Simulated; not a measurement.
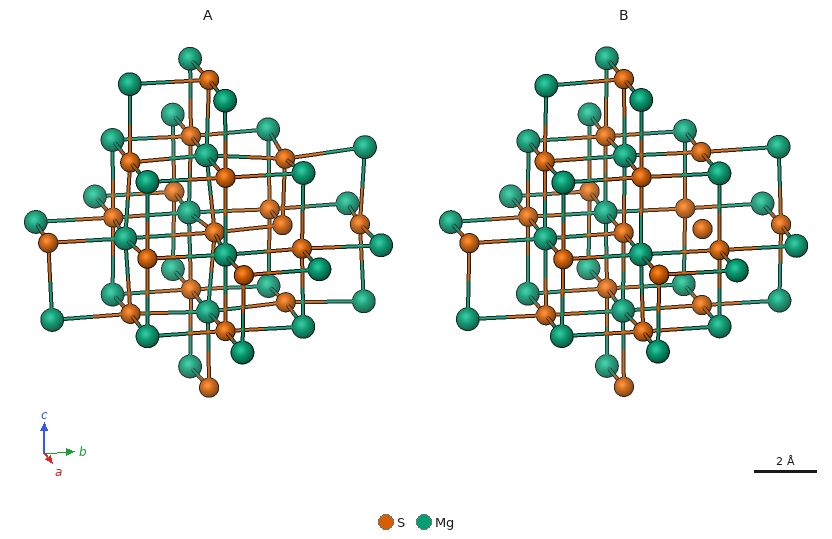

Two geometries of a defect cell of composition S₃₃Mg₃₁ (cell charge +2), drawn at one scale. One is the start of a relaxation, the other its converged end. The picture is a ball-and-stick view of the atoms within 5.8 Å of the atom that moves most (axes of the cell of the calculation (origin shifted)), seen slightly off an axis.

These are results of DFT, PBEsol, PAW, plane waves, not measurements. Set-up: plane-wave cutoff 420 eV; k-point mesh 1 × 1 × 1; mesh shifted by (0.25, 0.25, 0.25); no spin polarisation; atoms relaxed in a fixed cell; force threshold 0.03 eV/Å; at most 80 steps.

Q: Which geometry has the lower energy?

A: Structure A is the relaxed one. An S atom moves most: 0.24 Å along +b. By element the largest moves are S 0.24 Å, Mg 0.15 Å. The cell stays as it was. Among the contacts that change: Mg–S 2.613 → 2.978 Å, S–S 2.617 → 2.272 Å, S–S 2.584 → 2.253 Å, Mg–S 2.660 → 2.978 Å. Bond angles that change, for instance: S–Mg–S 90.3° → 77.8°, S–Mg–S 88.7° → 78.0°, Mg–S–Mg 178.6° → 168.8°. After 10 geometry steps the energy has fallen by 1.080 eV per cell of the calculation. Largest force component: 1.3 eV/Å at the start, 0.013 eV/Å at the end. The forces were under the threshold at step 3 (counted from 0), but the run went on from there.

Limits of the set-up: the cell is charged, on a uniform background, and energies carry no finite-size correction.

Timing: the PBEsol relaxation behind this (64 atoms in its input) took 8 s (wall time) on one NVIDIA GB200 GPU, with 8 threads of Arm Neoverse V2. The command was `dft run in.yaml --threads 8 --pin off --max-ram 118750MiB --runs-dir r --events-out ev --progress --plain --backend cuda --devices 0, --max-vram 170GiB`. The host was shared, and the program was a development build.
